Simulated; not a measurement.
# Os: 5 runs along one coordinate

System: Os (3 atoms in the cell).
Method: DFT, RPBE, plane waves (420 eV) with PAW, scalar-relativistic, no spin polarisation.

The 5 runs differ only in the geometry, by an even scaling of the cell at fixed fractional positions.

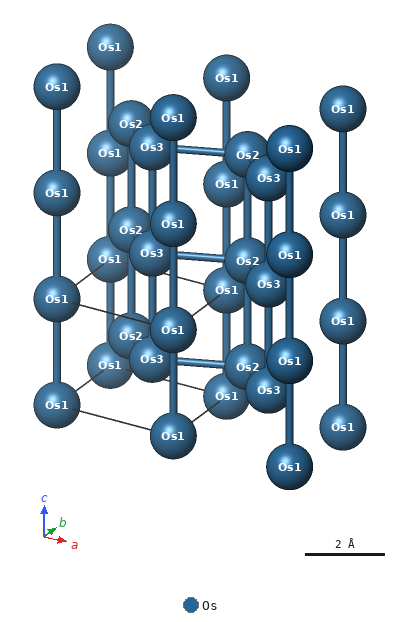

Figure 1. The structure of run 3 (ball-and-stick view of the cell of the calculation, repeated 2 × 1 × 3, seen slightly off an axis; atoms are numbered from 1 in the order of the input).

**Input of run 3**
```yaml
crystal:
  lattice:
    - [4.3953034067, 0.0, 0.0]
    - [-2.1976517034, 3.8064444075, 0.0]
    - [0.0, 0.0, 2.7677905381]
  atoms:
    - { symbol: Os, position: [1.0, 1.0, 1.0] }
    - { symbol: Os, position: [0.3333333333, 0.6666666667, 0.5] }
    - { symbol: Os, position: [0.6666666667, 0.3333333333, 0.5] }
hamiltonian:
  xc: rpbe
  pseudopotentials:
    kind: paw
    paw:
      Os: "pseudopotentials/Os.paw"
basis:
  ecutwfc: 420
  fft_grid_basis: typed
kpoints:
  mp_grid: { grid: [10, 10, 13], shift: [0, 0, 0] }
magnetization:
  spin_polarized: false
scf:
  occupations: { method: fermi_dirac, width: 0.1 }
  lower_state_search: "off"
output:
  stress: true
```

Run 2 differs from it as follows:
```diff
-    - [4.3953034067, 0.0, 0.0]
-    - [-2.1976517034, 3.8064444075, 0.0]
-    - [0.0, 0.0, 2.7677905381]
+    - [4.3382150826, 0.0, 0.0]
+    - [-2.1691075413, 3.7570044686, 0.0]
+    - [0.0, 0.0, 2.7318411374]
```

**Results, with one run withheld**

| run | volume per atom (Å³) | free energy per atom, from the lowest run given (meV) | pressure (GPa) |
| --- | --- | --- | --- |
| 1 | 13.654 | 99.20 | 36.28 |
| 2 | 14.842 | ? | ? |
| 3 | 15.435 | 0.00 | −12.78 |
| 4 | 16.029 | 66.71 | −22.83 |
| 5 | 16.623 | 166.49 | −30.71 |

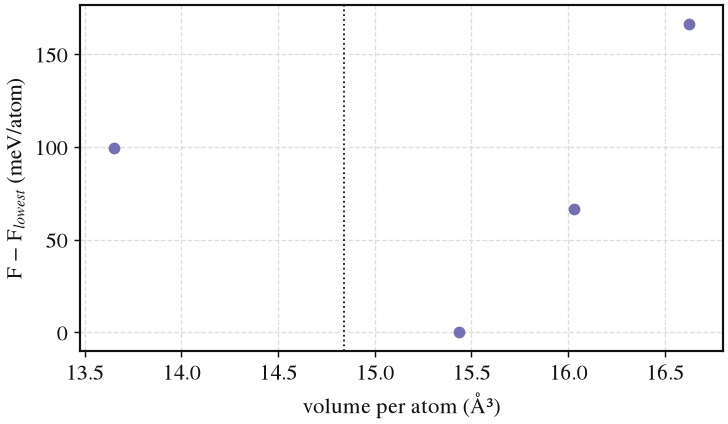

Figure 2. Free energy per atom of the runs given; the dotted line marks run 2.

What should run 2 give?

A quadratic polynomial in V^(−2/3) (the Birch–Murnaghan form), fitted to the 4 runs given, misses them by at most 0.63 meV per atom. With x = V^(−2/3) − 0.16180 Å⁻², it reads F = −4.6958 − 9752.4 x + 1.3278e+06 x² (meV per atom). At run 2 it gives −22.59 meV per atom, and the run itself gives −24.70. The slope of the fit gives a pressure −dF/dV of 0.34 GPa there, and the run prints −0.05 GPa. The two needn't agree exactly: the fit is approximate, and the printed stress carries an error of its own. The fit has its minimum at 14.856 Å³ per atom, where V d²F/dV² gives 349 GPa. Cell shape and fractional positions are held, so this is the stiffness under even scaling; the relaxed bulk modulus wasn't computed.

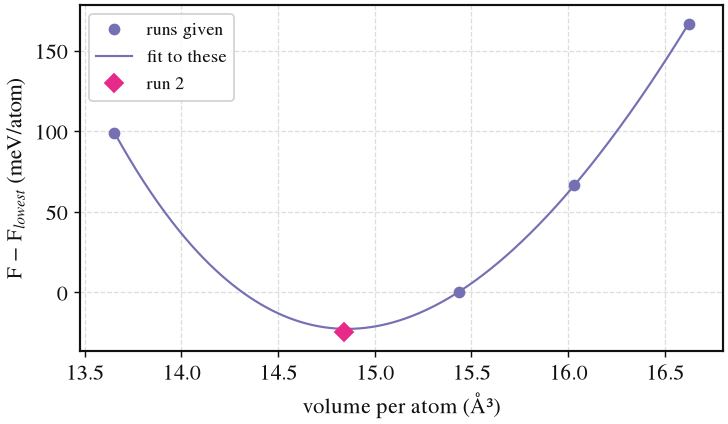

Figure 3. The fit and the withheld run.

**Output, shortened to warnings, some set-up lines, iterations and results (run 2)**
```
Basis set: ecut = 420 eV, 915 PW (Γ)
Symmetry: 24 space group operations
k-points: 98 of 1300
Initial density: superposition of atomic densities (neutral atoms: chi_scale 0, normalization atom), corrected by the library's trained network
[...]
SCF iter   1: F=—  HF=-34192.148633 eV  |F-HF|=—  |Δ(HF+E_count)|=         —  Δρ=1.12e-2  dr2=2.42e-2  ethr=1.77e-3  ⟨swp⟩=4.8  Hψ=9717  notcnv=0
SCF iter   2: F=—  HF=-34192.150817 eV  |F-HF|=—  |Δ(HF+E_count)|=   2.18e-3  Δρ=6.32e-3  dr2=8.44e-3  ethr=5.03e-5  ⟨swp⟩=1.2  Hψ=3645  notcnv=0
SCF iter   3: F=—  HF=-34192.152066 eV  |F-HF|=—  |Δ(HF+E_count)|=   1.25e-3  Δρ=4.05e-4  dr2=3.96e-5  ethr=1.76e-5  ⟨swp⟩=2.1  Hψ=4064  notcnv=0
SCF iter   4: F=—  HF=-34192.152085 eV  |F-HF|=—  |Δ(HF+E_count)|=   1.91e-5  Δρ=1.00e-4  dr2=3.58e-6  ethr=8.25e-8  ⟨swp⟩=2.2  Hψ=4870  notcnv=0
SCF iter   5: F=-34192.152084 eV  HF=-34192.152084 eV  |F-HF|=3.95e-8  |Δ(HF+E_count)|=   9.60e-7  Δρ=1.83e-5  dr2=4.66e-8  ethr=7.46e-9  ⟨swp⟩=2.7  Hψ=5623  notcnv=0
SCF iter   6: F=-34192.152084 eV  HF=-34192.152084 eV  |F-HF|=6.77e-10  |Δ(HF+E_count)|=   4.87e-8  Δρ=3.24e-6  dr2=2.50e-9  ethr=9.71e-11  ⟨swp⟩=2.0  Hψ=9697  notcnv=0
SCF 1 converged in 6 iterations: F = -34192.152084 eV  dr2 = 2.50e-9
SCF converged after 6 iterations
Free energy (F): -34192.152084 eV
Harris-Foulkes:  -34192.152084 eV  (|F-HF|=6.77e-10)
Internal energy: -34192.074741 eV  (E = F + TS)
E sigma→0 (E₀):  -34192.113413 eV
Entropy (-TS):   -0.077343 eV (-25.781 meV/atom)
Fermi energy:    24.489128 eV
--- Per-component energies (eV) ---
  E_band       = -266.565240
  E_kinetic    = 1683.395414
  E_local      = -2550.339217  (includes V_loc(G=0)·N_el)
  E_nonlocal   = -8.768748
  E_hartree    = 1042.210380
  E_xc         = -799.510248
  E_vxc        = -850.031236  (∫ρ·V_xc dr)
  E_paw        = -27073.888422  (= ΣΔE_a)
  E_vpaw       = -625.243367  (= ΣTr[D̂ρ^β])
  E_aug_tail   = -0.000178  (compensation charges beyond the density's cutoff)
  E_ewald      = -6485.102448
  E_core_change = -0.071273  (= ΣΔE_core)
  E_smearing   = -0.077343  (= −TS)
  E_closure    = 0.000000  (closes the sum)
  Σ components = -34192.152084   (vs F -34192.152084, Δ=0.00e0)
--- Stress (GPa, compression-positive) ---
       -0.281311       0.000000       0.000000
        0.000000      -0.281311       0.000000
        0.000000       0.000000       0.407259
  P = ⅓ Tr σ = -0.0518 GPa (-0.518 kbar)
```

Notes: Spin–orbit coupling is left out, which matters for Os.

Timing: 5 timed runs behind this (RPBE equation of state; inputs of 3 atoms) needed 2.8 to 3.1 s of wall time each (median 3.1 s), on 2 threads of Arm Neoverse V1. The hosts were shared with other jobs. The program was a development build.
